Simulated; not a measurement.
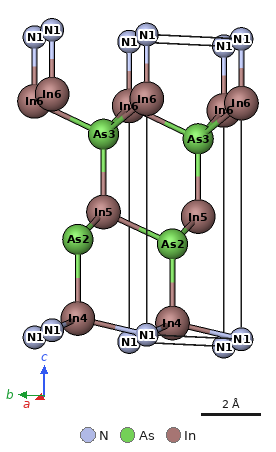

This is the input geometry for a relaxation of a crystal of In3As2N (a generated structure, set up in P3m1). The picture is a ball-and-stick view of the cell of the calculation, repeated 1 × 2 × 1 with one cell outlined, seen from a free direction.

Level of theory: DFT, r2SCAN, plane waves, PAW.

The input:
```yaml
crystal:
  lattice:
    - [4.0983273539, 0.0, 0.0]
    - [-2.049163677, 3.5492556015, 0.0]
    - [0.0, 0.0, 10.2114025891]
  atoms:
    - { symbol: "N", position: [0.0, 0.0, -0.0004224627] }
    - { symbol: As, position: [0.3333333333, 0.6666666667, 0.3148170846] }
    - { symbol: As, position: [0.6666666667, 0.3333333333, 0.6783517954] }
    - { symbol: In, position: [0.3333333333, 0.6666666667, 0.0518076389] }
    - { symbol: In, position: [0.6666666667, 0.3333333333, 0.419413796] }
    - { symbol: In, position: [0.0, 0.0, 0.7860321478] }
kpoints:
  mp_grid: { grid: [6, 6, 2] }
hamiltonian:
  xc: r2scan
scf:
  occupations: { method: fermi_dirac, width: 0.02 }
relax:
  f_tol: 0.005
  cell: {}
output:
  write_density: true
  write_potential: true
  elf: true
  volumetric_format: npy
```

Launched with:
```bash
dft run input.yaml --threads 4 --pin off --max-ram 6451MiB --backend cpu --events-out ev --progress --plain --runs-dir out
```

### Predict the outcome.

In6 moves most relative to the cell: 0.008 Å along −c. Largest moves by element: In 0.008 Å, N 0.005 Å, As 0.002 Å. The volume changes by −3.6 %, with a = b 4.098 → 4.053 Å (−1.1 %), c 10.211 → 10.071 Å (−1.4 %). Some distances before and after: As2–In4 2.686 → 2.639 Å, As3–In6 2.609 → 2.575 Å, As3–In5 2.644 → 2.611 Å, As2–In5 2.596 → 2.566 Å. The space group stays P3m1 (No. 156). Over 4 accepted moves (5 points after the start) the energy falls by 41.6 meV per cell of the calculation. Largest force component: 0.11 eV/Å at the start, 0.0024 eV/Å at the end. The pressure goes from −2.40 to 0.00 GPa. The SCF was repeated once at an unchanged geometry on a basis and grid sized afresh for the cell, which shifted the energy by 0.6 meV per cell of the calculation at most.

The structure at the end:

```
CELL_PARAMETERS angstrom
4.05289 0.00000 0.00000
-2.02645 3.50991 0.00000
0.00000 0.00000 10.07088
ATOMIC_POSITIONS crystal
N 0.00000 0.00000 0.00003
As 0.33333 0.66667 0.31460
As 0.66667 0.33333 0.67844
In 0.33333 0.66667 0.05252
In 0.66667 0.33333 0.41917
In 0.00000 0.00000 0.78524
```

The end point in the same view:

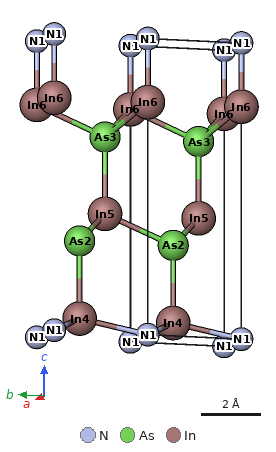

Cost: the r2SCAN relaxation behind this (6 atoms in its input) took 51 s (wall time) on 4 threads of Arm Neoverse N1, with a peak memory of 0.8 GiB. The host was shared with other jobs. The program was a development build.
